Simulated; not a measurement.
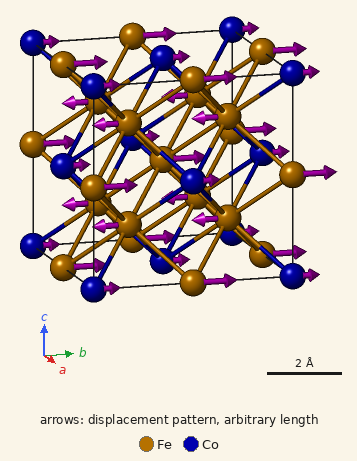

One vibrational mode of crystalline Fe$_{3}$Co (a generated structure) at the zone centre. The purple arrows are the displacements of the atoms (eigenvector over the root of the mass), of arbitrary overall length and sign. Style: ball-and-stick. Shown: the conventional cell (4 times the calculation's cell), slightly off an axis. Lengths and directions refer to the drawn axes.

Computed with an electronic-structure code, DFT PBE, scalar-relativistic, plane waves, PAW. Set-up: plane-wave cutoff 420 eV; k-point mesh 14 × 14 × 14; occupations gaussian; smearing width 0.2 eV; collinear spin.

The frequencies depend somewhat on the k-mesh and the smearing.

Give the symmetry, activity and frequency of this mode.

Answer. This is the T₁u mode (triply degenerate; one member of the set is drawn) at 8.30 THz, the highest optical level, infrared-active by symmetry. The Fe (4b) and Co sublattices move against the Fe (8c) sublattice, along b; the kinetic energy is shared as Fe 89 %, Co 11 %. In this calculation the crystal has no gap, so free carriers would screen its infrared response.

Run time: the PBE phonon run behind this took 39 min of wall time on 4 threads of AMD EPYC (Zen 3), with a peak memory of 5 GiB. The command was `dft run input.yaml --threads 4 --pin off --max-ram 8192MiB --backend cpu --events-out ev --progress --plain --runs-dir out`. The host was shared with other jobs. The program was a development build.
